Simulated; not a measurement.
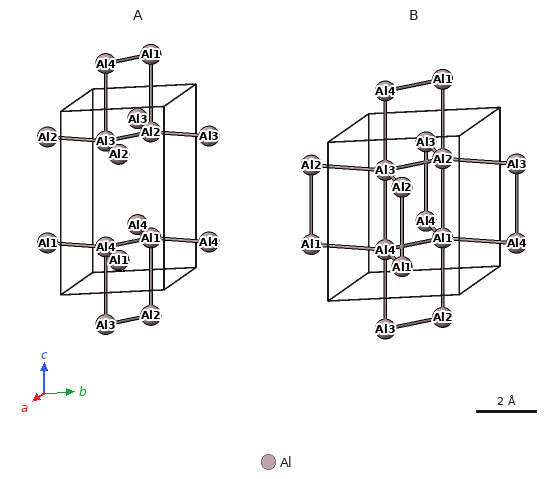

Two geometries of crystalline Al (a generated structure, set up in P6/mmm) (coarse preliminary run), drawn at one scale. One is the start of a relaxation, the other its converged end. The picture is a ball-and-stick view of the cell of the calculation, seen slightly off an axis.

These are results of an electronic-structure code, DFT PBE, scalar-relativistic, plane waves, PAW, not measurements. (plane-wave cutoff 420 eV; k-point mesh 6 × 6 × 4; occupations gaussian; smearing width 0.1 eV; no spin polarisation; cell and atoms relaxed; force threshold 0.04 eV/Å; at most 70 steps)

> Which one is relaxed?

Structure B is the relaxed one. The largest moves relative to the cell, 0.21 Å, are those of Al1, Al2, Al3 and Al4. Al1 goes along +c. Cell: a = b 3.577 → 4.549 Å (+27.2 %), c 6.364 → 5.505 Å (−13.5 %). Volume +39.9 %. Some distances before and after: Al1–Al2 3.674 → 2.753 Å, Al1–Al4 2.065 → 2.626 Å, Al1–Al2 (another image) 2.689 → 2.753 Å. New near contacts form: Al1–Al2 (3.67 → 2.75 Å), Al3–Al4 (3.67 → 2.75 Å). The space group stays P6/mmm (No. 191). After 10 accepted moves (12 points after the start) the energy has fallen by 2088 meV per atom. Largest force component: 0.16 eV/Å at the start, under 0.0001 eV/Å at the end. Pressure: 60.30 GPa at the start and 0.00 GPa at the end. At 2 points the geometry stayed and the basis and grid were re-selected for the new cell (energy shift of 36.1 meV per atom at most each time).

The PBE cell relaxation behind this (4 atoms in its input) took 12 s of wall time on one thread of Intel Xeon Platinum 8488C (Sapphire Rapids), with a peak memory of 0.47 GiB. Command: `dft run input.yaml --threads 1 --pin off --max-ram 2048MiB --backend cpu --events-out ev --progress --plain --runs-dir out`. The host was shared, so the time is rough. The program was a development build.
